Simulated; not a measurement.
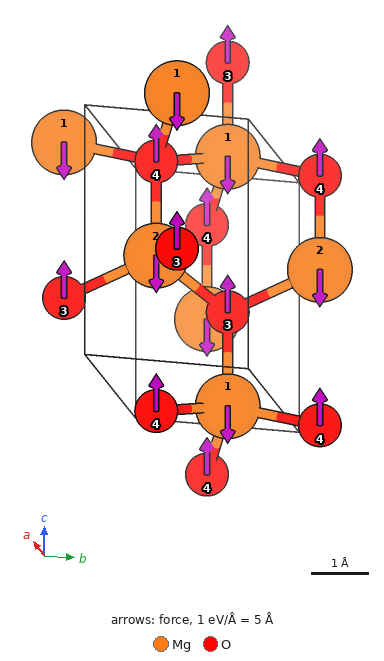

Starting geometry of crystalline MgO (built on the BeO-186 type type) with the computed forces as purple arrows. The picture is a ball-and-stick view of the cell of the calculation, seen from a free direction.

Level of theory: DFT, PBEsol, plane waves, PAW.

Input file:
```yaml
crystal:
  lattice:
    - [2.97095569, 0.0, 0.0]
    - [-1.48547785, 2.5729231, 0.0]
    - [0.0, 0.0, 4.82539829]
  atoms:
    - { symbol: Mg, position: [0.33333333, 0.66666667, 0.00016017] }
    - { symbol: Mg, position: [0.66666667, 0.33333333, 0.50016017] }
    - { symbol: O, position: [0.33333333, 0.66666667, 0.37733983] }
    - { symbol: O, position: [0.66666667, 0.33333333, 0.87733983] }
kpoints:
  mp_grid: { grid: [9, 9, 4] }
hamiltonian:
  xc: pbesol
scf:
  occupations: { method: fermi_dirac, width: 0.03 }
relax:
  f_tol: 0.01
  cell: {}
  max_steps: 120
```

Launched with:
```bash
dft run input.yaml --threads 2 --pin off --max-ram 2211MiB --backend cpu --events-out ev --progress --plain --runs-dir out
```

Question: Is this structure relaxed? If not, where do the atoms go?

Answer: It isn't relaxed: the largest force vector, on Mg atoms, is 0.15 eV/Å. The atoms end up moving mostly along the starting forces (cosine between the two patterns 1.00). Over 10 accepted moves (13 points after the start) the energy falls by 362 meV per atom. Largest force component: 0.15 eV/Å at the start, 0.00028 eV/Å at the end. The pressure goes from 52.08 to 0.00 GPa. At 3 points the geometry stayed and the basis and grid were re-selected for the new cell (energy shift of 31.9 meV per atom at most each time). The largest moves relative to the cell, 0.049 Å, are those of Mg1, Mg2, O3 and O4. Mg1 goes along −c. Largest moves by element: Mg 0.049 Å, O 0.049 Å. The volume changes by +28.6 %, with a = b 2.971 → 3.302 Å (+11.1 %), c 4.825 → 5.026 Å (+4.1 %). Some distances before and after: Mg1–O3 1.820 → 1.993 Å, Mg1–O4 1.815 → 1.976 Å. Bond angles that change, for instance: O3–Mg1–O4 109.1° → 105.2°, Mg1–O3–Mg2 109.1° → 105.2°, O4–Mg1–O4 109.9° → 113.3°. The space group stays P6_3mc (No. 186). The run took 15 s on 2 threads of Arm Neoverse V2, on a shared host, peak memory 0.32 GiB.
